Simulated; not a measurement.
## Band-structure calculation, with input and output: SiO$_{2}$

SiO$_{2}$ (P4₂/mnm, 6 atoms in the cell), computed with DFT, PBE, plane waves, PAW, no spin polarisation.

The structure was built on a prototype by a generator. The geometry comes from this level: r2SCAN (a point of a series of strains). It belongs to a series of runs on one base structure; here: hydrostatic strain -4.0%. Figures and captions count atoms from 1; the log counts them from 0 in places.

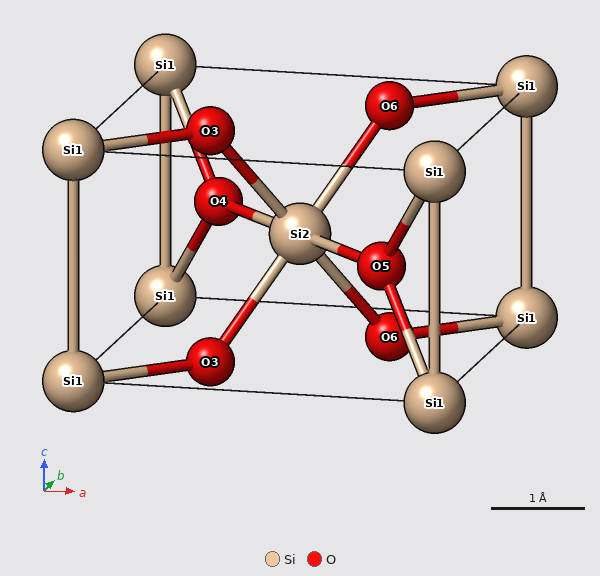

*The structure (ball-and-stick view of the cell of the calculation, seen slightly off an axis; atoms are numbered from 1 in the order of the input). An atom can appear more than once, as a periodic image.*

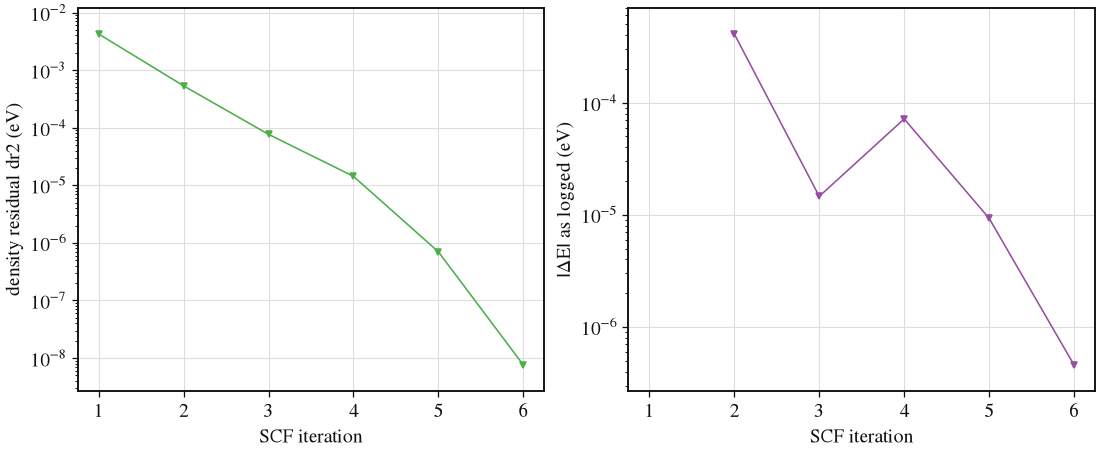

*Convergence of the self-consistent field: density residual dr2 and size of the energy change against the SCF iteration.*

The residual falls at every step.

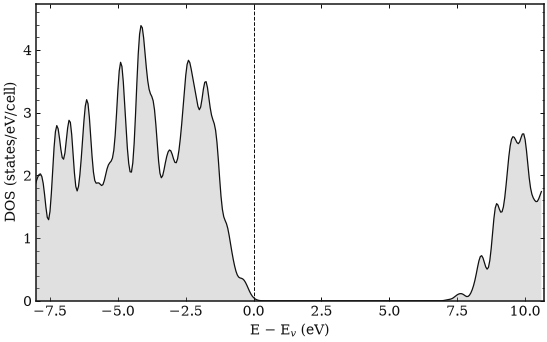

*Density of states (the curve is built from the levels of the k mesh with Gaussians 0.3 eV wide, which also blur the band edges), with energies from the valence-band top.*

There is a gap of 7.20 eV on the k-point mesh. Small ripples come from the finite k-point mesh.

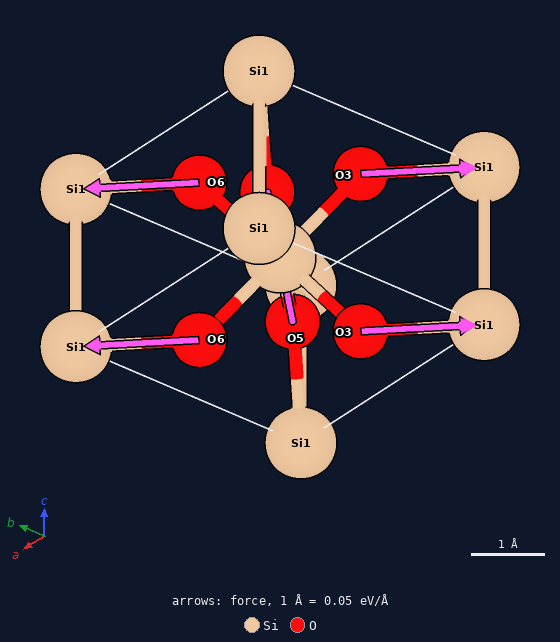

*Forces on the atoms as pink arrows (ball-and-stick view of the cell of the calculation, seen at an oblique angle; atoms are numbered from 1 in the order of the input).*

The largest act on all 4 O atoms (0.08 eV/Å). The geometry is not a stationary point of this energy.

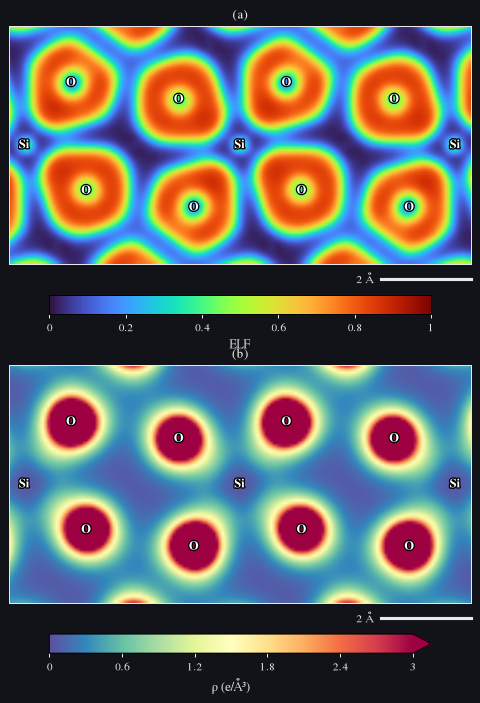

*(a) ELF; (b) valence electron density on the (111) plane of the conventional cell.*

Atoms in the plane: Si and O. Si–O (1.72 Å): ρ is about 1 e/Å³ halfway; the ELF peaks at about 0.90 between the atoms, which marks a polar covalent bond. Away from the nuclei the density in this plane falls to 0.08 e/Å³ at its lowest. The fields are those of the smooth PAW valence density.

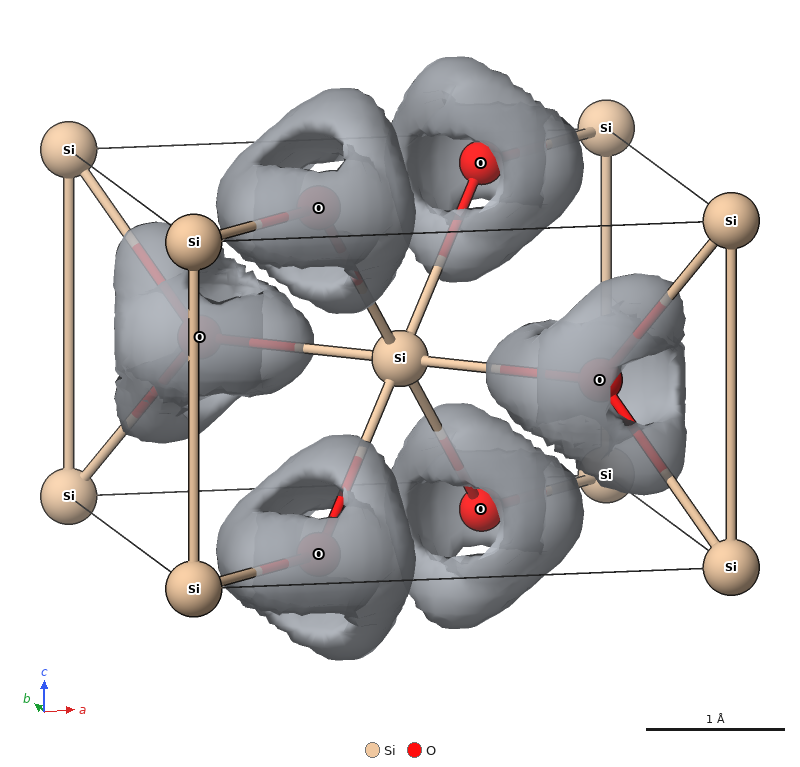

*Isosurface of the electron localisation function at 0.8 (grey), seen slightly off an axis. Core shells and regions of very low density are left out. Sticks mark near contacts. The outline is the cell set on symmetry axes.*

Values along some short contacts: Si–Si (2.56 Å): the ELF is about 0.15 at the midpoint.

The input and output of the run follow.

Input file
```yaml
crystal:
  lattice:
    - [4.0177812467, 0.0, 0.0]
    - [0.0, 4.0177812467, 0.0]
    - [0.0, 0.0, 2.5620862953]
  atoms:
    - { symbol: Si, position: [0.0, 0.0, 0.0] }
    - { symbol: Si, position: [0.5, 0.5, 0.5] }
    - { symbol: O, position: [0.3024450714, 0.3024450714, 0.0] }
    - { symbol: O, position: [0.1975549286, 0.8024450714, 0.5] }
    - { symbol: O, position: [0.8024450714, 0.1975549286, 0.5] }
    - { symbol: O, position: [0.6975549286, 0.6975549286, 0.0] }
kpoints:
  mp_grid: { grid: [6, 6, 10] }
  band_path:
    path:
      - [0.0, 0.0, 0.0]
      - [0.0, 0.5, 0.0]
      - [0.5, 0.5, 0.0]
      - [0.0, 0.0, 0.5]
      - [0.0, 0.5, 0.5]
      - [0.5, 0.5, 0.5]
    npoints: 1
hamiltonian:
  xc: pbe
scf:
  occupations: { method: fermi_dirac, width: 0.02 }
  n_extra_bands: 5
output:
  forces: true
  stress: true
  eigenvalues: true
  write_density: true
  write_potential: true
  elf: true
  volumetric_format: npy
```

Command:
```bash
dft run input.yaml --threads 2 --pin off --max-ram 20275MiB --backend cpu --events-out ev --progress --plain --runs-dir out
```

The program's output
```
scf.n_extra_bands = 5 over 16 filled bands (N_el = 32.0): the run solves 21 bands
Engine: dft, x86_64-unknown-linux-gnu
Pseudopotentials: kind: paw
Pseudopotential: Si, paw, valence charge 4, recommended cutoff 420 eV (normal), Si.paw
Pseudopotential: O, paw, valence charge 6, recommended cutoff 420 eV (normal), O.paw
Functional definition: PBE
  parameter kappa = 0.804
  parameter beta = 0.06672455060314922
  exchange = pbe_x(kappa = kappa, mu = beta*pi^2/3)
  correlation = pbe_c(beta = beta)
Crystal: 6 atoms, lattice volume = 41.359 Å³
Basis set: ecut = 420 eV, 817 PW (Γ), exchange–correlation on 54×54×36 points (8 copies of the dense FFT grid, shifted against one another)
Bands: 21, of which v1, the nominal top of the filled ones, is band 16 counted from 1 (15 counted from 0)
Symmetry: 16 space group operations
Space group: P42/mnm (ITA 136), of the structure as read, at distance tolerance 3.5e-5 Å
k-points: 60 of 360
Non-local potential: Si, projectors of the file, l = 0: 2, l = 1: 2, l = 2: 2
Non-local potential: O, projectors of the file, l = 0: 2, l = 1: 2, l = 2: 1
PAW form: soft (Blöchl's): semilocal exchange-correlation on the pseudo side does not see the compensation charge
PAW one-centre angular grid: Si, 110 points (default); XC on 64 Gauss nodes
PAW one-centre angular grid: O, 110 points (default); XC on 64 Gauss nodes
Initial density: superposition of atomic densities (neutral atoms: chi_scale 0, normalization atom), corrected by the library's trained network
Initial wavefunctions: pseudopotential atomic-orbital guess
Functional: x = pbe(κ = 0.804, μ = 0.2195149727645171), c = pbe(β = 0.06672455060314922)
SCF iter   1: F=—  HF=-3545.894533 eV  |F-HF|=—  |Δ(HF+E_count)|=         —  Δρ=4.59e-3  dr2=4.23e-3  ethr=1.77e-3  ⟨swp⟩=7.0  Hψ=7230  notcnv=0
preconditioner: auto → none  [insulator: Δε(μ)=7.222 eV  Ē_g=20.172 eV  σ=0.020 eV  W_gap=1.00  n_scr=10 (ndim 8)  ℏωp=32.7 eV  f_vac=0.000  D(μ)=0.00/eV (n_scr^D=0)  ε∞_Penn≈3.6]
SCF iter   2: F=—  HF=-3545.894124 eV  |F-HF|=—  |Δ(HF+E_count)|=   4.09e-4  Δρ=1.86e-3  dr2=5.32e-4  ethr=1.32e-5  ⟨swp⟩=2.1  Hψ=2832  notcnv=0  defer=60
SCF iter   3: F=—  HF=-3545.894109 eV  |F-HF|=—  |Δ(HF+E_count)|=   1.46e-5  Δρ=8.50e-4  dr2=7.66e-5  ethr=1.66e-6  ⟨swp⟩=2.1  Hψ=1965  notcnv=0  defer=60
SCF iter   4: F=—  HF=-3545.894038 eV  |F-HF|=—  |Δ(HF+E_count)|=   7.16e-5  Δρ=3.42e-4  dr2=1.43e-5  ethr=2.39e-7  ⟨swp⟩=2.0  Hψ=2160  notcnv=0  defer=60
SCF iter   5: F=—  HF=-3545.894047 eV  |F-HF|=—  |Δ(HF+E_count)|=   9.32e-6  Δρ=7.18e-5  dr2=7.00e-7  ethr=4.46e-8  ⟨swp⟩=2.8  Hψ=2246  notcnv=0  defer=60
SCF iter   6: F=-3545.894048 eV  HF=-3545.894048 eV  |F-HF|=3.49e-9  |Δ(HF+E_count)|=   4.59e-7  Δρ=7.58e-6  dr2=7.60e-9  ethr=3.13e-10  ⟨swp⟩=12.7  Hψ=9725  notcnv=0
SCF 1 converged in 6 iterations: F = -3545.894048 eV  dr2 = 7.60e-9
  greatest PAW one-centre occupation: 0.867 electrons in one spin orbital (limit 2), on the O atom at site 5 (counted from 0), in its partial waves of l = 0
NSCF: frozen V_eff on 6 k-points
SCF converged after 6 iterations
Free energy (F): -3545.894048 eV
Harris-Foulkes:  -3545.894048 eV  (|F-HF|=3.49e-9)
Internal energy: -3545.894048 eV  (E = F + TS)
E sigma→0 (E₀):  -3545.894048 eV
Fermi energy:    16.263964 eV
--- Per-component energies (eV) ---
  E_band       = 113.750719
  E_kinetic    = 836.506205
  E_local      = -1136.065737  (includes V_loc(G=0)·N_el)
  E_nonlocal   = 241.146475
  E_hartree    = 407.729315
  E_xc         = -417.572567
  E_vxc        = -487.029288  (∫ρ·V_xc dr)
  E_paw        = -1665.134875  (= ΣΔE_a)
  E_vpaw       = -156.274318  (= ΣTr[D̂ρ^β])
  E_aug_tail   = 0.010497  (compensation charges beyond the density's cutoff)
  E_ewald      = -1812.513359
  E_smearing   = -0.000000  (= −TS)
  E_closure    = -0.000000  (closes the sum)
  Σ components = -3545.894048   (vs F -3545.894048, Δ=0.00e0)
--- Forces (eV/Å), atoms counted from 1 ---
  atom   1  Si    -0.00000000    -0.00000000     0.00000000
  atom   2  Si    -0.00000000     0.00000000     0.00000000
  atom   3  O     -0.05751756    -0.05751756     0.00000000
  atom   4  O      0.05751756    -0.05751756     0.00000000
  atom   5  O     -0.05751756     0.05751756     0.00000000
  atom   6  O      0.05751756     0.05751756     0.00000000
  max |Σ_I F_I| component: 1.39e-17 eV/Å
--- Stress (GPa, compression-positive) ---
       56.249674       0.000000       0.000000
        0.000000      56.249674       0.000000
        0.000000       0.000000      68.180571
  P = ⅓ Tr σ = 60.2266 GPa (602.266 kbar)
--- Band table (eV; the first three rows and the last of 60) ---
  k-point 0: bands = ["-11.2275", "-7.0364", "-7.0364", "-6.5186", "0.7861", "5.2472", "5.4269", "5.4269", "6.8060", "7.0316", "9.2085", "9.2085", "10.2041", "11.6527", "11.6527", "12.6643", "19.8636", "20.3965", "22.1438", "22.1438", "23.9193"]
  k-point 1: bands = ["-11.0747", "-6.9542", "-6.9542", "-6.5022", "0.8535", "5.4126", "5.5485", "5.5485", "6.3657", "6.8364", "8.7026", "8.7026", "9.7177", "11.5360", "11.5360", "12.5104", "20.7112", "20.8349", "22.7900", "22.7900", "23.6421"]
  k-point 2: bands = ["-10.6271", "-6.7280", "-6.7280", "-6.5103", "1.0256", "5.5111", "5.8989", "5.8989", "5.9005", "6.1804", "7.5328", "7.5328", "8.6621", "11.1728", "11.1728", "12.0314", "21.6018", "22.7212", "23.5327", "24.3240", "24.3240"]
  k-point 59: bands = ["-7.5836", "-7.5836", "-6.3519", "-6.3519", "0.9416", "0.9416", "3.4186", "3.4186", "7.6065", "7.6065", "7.8174", "7.8174", "10.7638", "10.7638", "10.7753", "10.7753", "21.1018", "21.1018", "24.5994", "24.5994", "24.6990"]
```

File bands.tsv
```
# k_distance	band_0	band_1	band_2	band_3	band_4	band_5	band_6	band_7	band_8	band_9	band_10	band_11	band_12	band_13	band_14	band_15	band_16	band_17	band_18	band_19	band_20
# fermi_ev = 16.263964
# lock_threshold_ev = 1e-6
# [0, 0, 0] at k_distance = 0.000000
# [0, 0.5, 0] at k_distance = 0.781922
# [0.5, 0.5, 0] at k_distance = 1.563845
# [0, 0, 0.5] at k_distance = 3.215006
# [0, 0.5, 0.5] at k_distance = 3.996929
# [0.5, 0.5, 0.5] at k_distance = 4.778851
# levels_relative_to = fermi_ev
# free_energy_ev = -3545.894048
# largest_residual_norms_ev = 5.785e-4 5.904e-4 4.237e-4 5.705e-4 9.085e-4 6.097e-4 8.287e-4 8.948e-4 6.744e-4 7.373e-4 8.536e-4 9.222e-4 6.509e-4 6.571e-4 2.691e-4 9.755e-4 1.385e-3 1.465e-3 1.029e-3 1.363e-3 1.816e-2
0.000000	-27.491493	-23.300361	-23.300361	-22.782583	-15.477897	-11.016789	-10.837056	-10.837056	-9.458003	-9.232378	-7.055443	-7.055443	-6.059913	-4.611219	-4.611219	-3.599671	3.599652	4.132490	5.879871	5.879871	7.655341
0.781922	-26.057843	-26.057843	-22.625367	-22.625367	-13.875915	-13.875915	-8.633165	-8.633165	-8.459636	-8.459636	-8.162123	-8.162123	-6.469040	-6.469040	-4.778968	-4.778968	5.629829	5.629829	6.527164	6.527164	8.299479
1.563845	-25.394843	-25.394843	-23.810096	-23.810096	-12.056927	-12.056927	-10.102483	-10.102483	-7.872193	-7.872193	-7.218116	-7.218116	-6.724884	-6.724884	-6.351435	-6.351435	5.335472	5.335472	7.694166	7.694166	10.585556
3.215006	-24.325827	-24.325827	-22.301540	-22.301540	-13.762974	-13.762974	-11.306501	-11.306501	-10.495858	-10.495858	-8.843590	-8.843590	-7.361521	-7.361521	-6.701725	-6.701725	7.086127	7.086127	10.220505	10.220505	10.798420
3.996929	-23.958275	-23.958275	-22.706597	-22.706597	-13.663728	-13.663728	-12.605398	-12.605398	-10.803253	-10.803253	-8.261923	-8.261923	-6.187242	-6.187242	-5.698768	-5.698768	6.209005	6.209005	7.609620	7.609620	9.354989
4.778851	-23.847581	-23.847581	-22.615895	-22.615895	-15.322362	-15.322362	-12.845348	-12.845348	-8.657483	-8.657483	-8.446602	-8.446602	-5.500118	-5.500118	-5.488708	-5.488708	4.837824	4.837824	8.335392	8.335392	8.435038
```

File v_z.tsv
```
# z_ang	v_es[eV]	v_tot[eV]
# format = dft-planar-average/11
# xc	pbe
# density_cutoff_ev	1680
# datasets	Si=:simpson_from_first_knot:soft	O=:simpson_from_first_knot:soft
# lattice	4.017781247	0.000000000	0.000000000
# lattice	0.000000000	4.017781247	0.000000000
# lattice	0.000000000	0.000000000	2.562086295
# sites	6
# site	14	0.000000000	0.000000000	0.000000000
# site	14	2.008890623	2.008890623	1.281043148
# site	8	1.215158136	1.215158136	0.000000000
# site	8	0.793732487	3.224048759	1.281043148
# site	8	3.224048759	0.793732487	1.281043148
# site	8	2.802623111	2.802623111	0.000000000
0.000000	2.318397e-1	-1.299823e1
0.142338	8.652624e-1	-1.223443e1
0.284676	2.583715e0	-1.029294e1
0.427014	4.827420e0	-7.737444e0
0.569353	6.851150e0	-5.434641e0
0.711691	6.851150e0	-5.434641e0
0.854029	4.827420e0	-7.737444e0
0.996367	2.583715e0	-1.029294e1
1.138705	8.652624e-1	-1.223443e1
1.281043	2.318397e-1	-1.299823e1
1.423381	8.652624e-1	-1.223443e1
1.565719	2.583715e0	-1.029294e1
1.708058	4.827420e0	-7.737444e0
1.850396	6.851150e0	-5.434641e0
1.992734	6.851150e0	-5.434641e0
2.135072	4.827420e0	-7.737444e0
2.277410	2.583715e0	-1.029294e1
2.419748	8.652624e-1	-1.223443e1
```

Summary

```csv
quantity,value
outcome,converged
space group (tolerance 0.01 Å),P4₂/mnm (136)
electrons treated,32
free energy,−3545.8940 eV
Fermi energy,16.264 eV
gap on the k-point mesh,7.20 eV
pressure,60.23 GPa
largest force (length of the vector),0.081 eV/Å
hardware,"2 threads of AMD EPYC (Zen 3), 288 GiB of memory available, shared host"
wall time,1.5 s (CPU time 2.8 s)
peak memory,0.54 GiB
```

Notes

The cell is under a pressure of 60 GPa at this level, so it is not at its volume of zero pressure.
